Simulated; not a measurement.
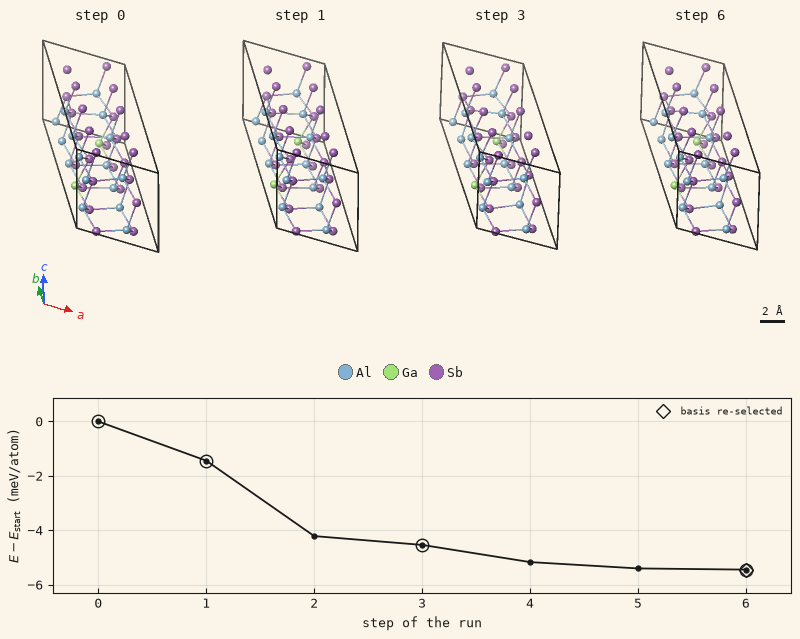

Frames of a relaxation of crystalline Al8GaSb10 (a generated structure, set up in P1) (coarse preliminary run), marked on the history of the run. A ball-and-stick model of the larger cell on standard axes (2 times the calculation's cell) (origin shifted), seen from a free direction.

Case: 1 of 2 Ga atoms taken out at random, relaxed further on a centred mesh.

Method: DFT PBE, scalar-relativistic, plane waves, PAW.

The input:
```yaml
crystal:
  lattice:
    - [4.3214169398, -0.0047804654, -6.3767752194]
    - [-4.2998397178, -0.002672519, -6.361509752]
    - [2.1580740045, 10.3923370875, -3.1817977263]
  atoms:
    - { symbol: Al, position: [0.409172592, 0.999388678, 0.1812932427] }
    - { symbol: Al, position: [0.9030179769, 0.5010479886, 0.1953466421] }
    - { symbol: Al, position: [0.3112626837, 0.4944384757, 0.3726845618] }
    - { symbol: Al, position: [0.7976087647, 0.995376471, 0.4035196858] }
    - { symbol: Al, position: [0.6838514372, 0.4931107625, 0.6271542931] }
    - { symbol: Al, position: [0.2012556947, 0.99688351, 0.5963153721] }
    - { symbol: Al, position: [0.5912930953, 0.9978676598, 0.8183920575] }
    - { symbol: Al, position: [0.0979859759, 0.502758414, 0.8044465573] }
    - { symbol: Ga, position: [0.992470244, 0.9992183038, 0.9995630671] }
    - { symbol: Sb, position: [0.6018289923, 0.1860128105, 0.9998979154] }
    - { symbol: Sb, position: [0.1661533059, 0.6087498915, 3.9591e-06] }
    - { symbol: Sb, position: [0.0247248089, 0.1233562475, 0.2015941683] }
    - { symbol: Sb, position: [0.5494174394, 0.623641133, 0.1539841453] }
    - { symbol: Sb, position: [0.4308714892, 0.1187542926, 0.3900853487] }
    - { symbol: Sb, position: [0.9170573738, 0.6187183343, 0.4126239535] }
    - { symbol: Sb, position: [0.8209258619, 0.1177040977, 0.6102428186] }
    - { symbol: Sb, position: [0.3301619442, 0.6204530274, 0.587619038] }
    - { symbol: Sb, position: [0.2263744484, 0.1245526418, 0.798701674] }
    - { symbol: Sb, position: [0.7027705954, 0.6225328909, 0.8464089764] }
  symmetry: { detect: false }
basis:
  ecutwfc: 420
kpoints:
  mp_grid: { grid: [3, 3, 2] }
hamiltonian:
  xc: pbe
scf:
  occupations: { method: gaussian, width: 0.1 }
  lower_state_search: "off"
output:
  forces: true
  stress: true
  eigenvalues: true
relax:
  adjacent_minimum: "off"
  f_tol: 0.04
  max_steps: 25
  cell: { stress_tol: 0.3 }
```

Launched with:
```bash
dft run input.yaml --threads 4 --pin off --max-ram 9216MiB --backend cpu --events-out ev --progress --plain --runs-dir out
```

> Describe the path.

The largest move relative to the cell is that of Sb19, 0.25 Å roughly along +c. Largest moves by element: Sb 0.25 Å, Al 0.15 Å, Ga 0.03 Å. The drawn cell changes as follows: a 7.703 → 7.515 Å (−2.4 %), b 20.789 → 21.376 Å (+2.8 %), c 7.678 → 7.499 Å (−2.3 %), α 90.0° → 91.4°, β 111.8° → 108.8°; the volume changes by −0.2 %. Some distances before and after: Sb13–Sb19 3.197 → 3.360 Å, Ga9–Sb10 2.810 → 2.678 Å, Ga9–Sb11 2.792 → 2.680 Å, Al7–Sb19 2.693 → 2.763 Å. Bond angles that change, for instance: Sb15–Al5–Sb19 108.5° → 117.5°, Al5–Sb19–Sb13 144.4° → 153.2°, Sb13–Al3–Sb17 108.4° → 116.5°. The space group stays P1 (No. 1). Over 5 accepted moves (6 points after the start) the energy falls by 5.4 meV per atom. Largest force component: 0.31 eV/Å at the start, 0.027 eV/Å at the end. The pressure goes from −0.07 to 0.02 GPa. The SCF was repeated once at an unchanged geometry on a basis and grid sized afresh for the cell, which shifted the energy by less than 0.05 meV per atom at most. From step 0 to 1: Ga9 moves most (0.13 Å), volume −0.6 %, energy −1.4 meV per atom. From step 1 to 3: Sb19 moves most (0.30 Å), volume +0.5 %, energy −3.1 meV per atom. From step 3 to 6: Sb10 moves most (0.07 Å), energy −0.9 meV per atom.

```
step  E − E(0), meV/atom  largest force component, eV/Å  pressure, GPa  volume, Å³/atom                      note
   0                0.00                         0.3063          -0.07           30.041                          
   1               -1.44                         0.1424           0.11           29.848                          
   2               -4.21                         0.1158          -0.12           30.108                          
   3               -4.53                         0.0928          -0.05           30.006                          
   4               -5.17                         0.0809           0.02           29.997                          
   5               -5.40                         0.0274           0.01           29.994                          
   6               -5.44                         0.0274           0.02           29.994  same geometry, new basis
```

The PBE cell relaxation behind this (19 atoms in its input) needed 82 s (wall time) on 4 threads of Intel Xeon 6975P-C (Granite Rapids), with a peak memory of 1.8 GiB. The host was shared with other jobs. The program was a development build.
